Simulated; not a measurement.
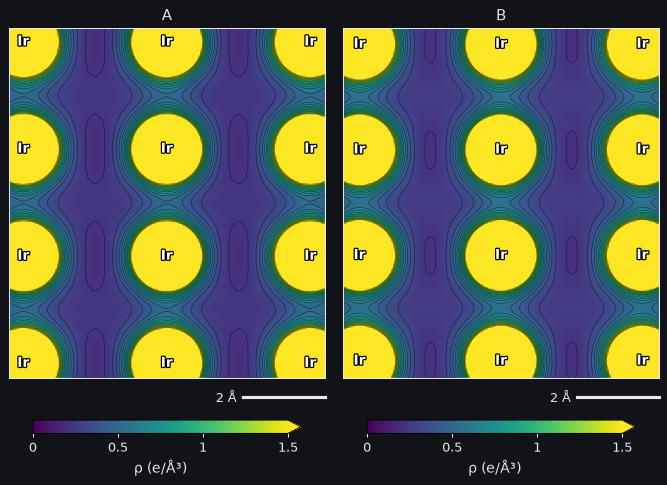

Ir. The valence pseudo-density of two cells that differ in size, on the (11̄0) plane of each (indices in the axes of the calculation cell), at one length scale and on one colour scale; one has 14.3 and the other 14.9 Å³ an atom.

The calculation used DFT, r2SCAN, plane waves (500 eV) with PAW, scalar-relativistic.

In a PAW calculation such maps are meaningful between the atoms, not at the nuclei.

The larger cell:

```xyz
2
Lattice="-2.1125 2.4581 1.2877 2.4581 -2.1125 1.2877 2.4391 2.4391 -0.6547" Properties=species:S:1:pos:R:3 pbc="T T T"
Ir    2.3576   -2.0120    1.2877
Ir    0.3502    2.4344    0.9603
```

The smaller cell: a = 3.438 Å, b = 3.438 Å, c = 3.461 Å, α = 90.00°, β = 90.00°, γ = 135.85°.

Q: Which is the denser cell? Describe the effect of the change.

A: Panel B is the smaller cell, by 4 % in volume. From the larger cell to the smaller, one Ir–Ir contact goes from 2.62 to 2.58 Å, and the density at its midpoint from 0.52 to 0.55 e/Å³; the pressure goes from 14 to 33 GPa.

Of two timed runs behind this (r2SCAN equation of state; inputs of 2 atoms), the shorter took 86 s of wall time and the longer 90 s, on 2 threads of Arm Neoverse V1. The hosts were shared with other jobs. The program was a development build.
